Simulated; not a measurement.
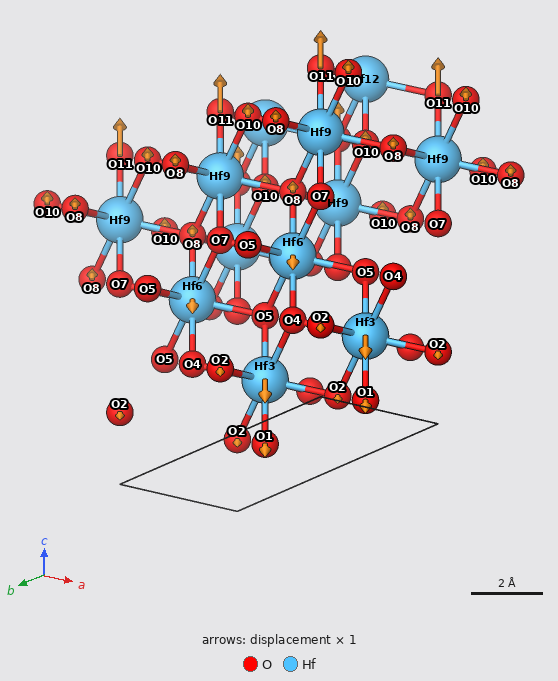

A relaxation of a slab of composition HfO2 (cut from the Fm-3m phase). The starting structure is drawn; orange arrows show the displacements, at their true length.

A ball-and-stick model of the 1 × 2 repeat of the cell, outlined in the plane, without the vacuum, seen from a free direction.

The slab is the (1 1 1) face of HfO2.

Theory: DFT PBE, scalar-relativistic, plane waves, PAW.

Input
```yaml
crystal:
  lattice:
    - [3.6045557005, 0.0, 0.0]
    - [-1.8022778502, 3.1216368059, 0.0]
    - [0.0, 0.0, 26.0366527694]
  atoms:
    - { symbol: O, position: [0.6666666667, 0.3333333333, 0.2880554604] }
    - { symbol: O, position: [0.0, 0.0, 0.3445740043] }
    - { symbol: Hf, position: [0.6666666667, 0.3333333333, 0.3728332762] }
    - { symbol: O, position: [0.3333333333, 0.6666666667, 0.4010925482] }
    - { symbol: O, position: [0.6666666667, 0.3333333333, 0.4576110921] }
    - { symbol: Hf, position: [0.3333333333, 0.6666666667, 0.485870364] }
    - { symbol: O, position: [0.0, 0.0, 0.514129636] }
    - { symbol: O, position: [0.3333333333, 0.6666666667, 0.5706481799] }
    - { symbol: Hf, position: [0.0, 0.0, 0.5989074518] }
    - { symbol: O, position: [0.6666666667, 0.3333333333, 0.6271667238] }
    - { symbol: O, position: [0.0, 0.0, 0.6836852677] }
    - { symbol: Hf, position: [0.6666666667, 0.3333333333, 0.7119445396] }
basis:
  ecutwfc: 420
kpoints:
  mp_grid: { grid: [9, 9, 1] }
hamiltonian:
  xc: pbe
scf:
  occupations: { method: gaussian, width: 0.05 }
output:
  forces: true
  eigenvalues: true
relax:
  adjacent_minimum: "off"
  f_tol: 0.02
  max_steps: 60
efield:
  axis: 3
  dipole_correction: true
  ramp_width: 0.04
```

Run as
```bash
dft run input.yaml --threads 2 --pin off --max-ram 5120MiB --backend cpu --events-out ev --progress --plain --runs-dir out
```

Question: Atoms of which element are displaced furthest, and by how much?

Answer: Oxygen: up to 1.31 Å, against 0.83 Å for hafnium.

Question: What happened in the run?

Answer: The atom that moves furthest relative to the structure's centre is O11 (1.31 Å along the normal (+c)). Largest moves by element: O 1.31 Å, Hf 0.83 Å. The cell stays as it was. Near-neighbour distances that change, for instance: Hf9–O11 2.207 → 3.698 Å, Hf3–O5 2.207 → 3.104 Å, O1–Hf3 2.207 → 1.859 Å, O10–Hf12 2.207 → 1.916 Å. Near contacts open, among them: Hf3–O5 (2.21 → 3.10 Å), Hf6–O8 (2.21 → 3.10 Å), Hf9–O11 (2.21 → 3.70 Å). Bond angles that change, for instance: O10–Hf12–O11 70.5° → 101.2°, Hf9–O10–Hf9 109.5° → 92.7°, Hf9–O10–Hf12 109.5° → 123.4°. Over 13 geometry steps the energy falls by 2.609 eV per cell of the calculation. Largest force component: 3.8 eV/Å at the start, 0.0072 eV/Å at the end. The run may lie on a higher electronic state than the lowest, so the end point isn't shown to be the ground-state structure. The run took 3.9 min on 2 threads of Intel(R) Xeon(R) 6975P-C (Granite Rapids) (shared host), peak memory 0.82 GiB.
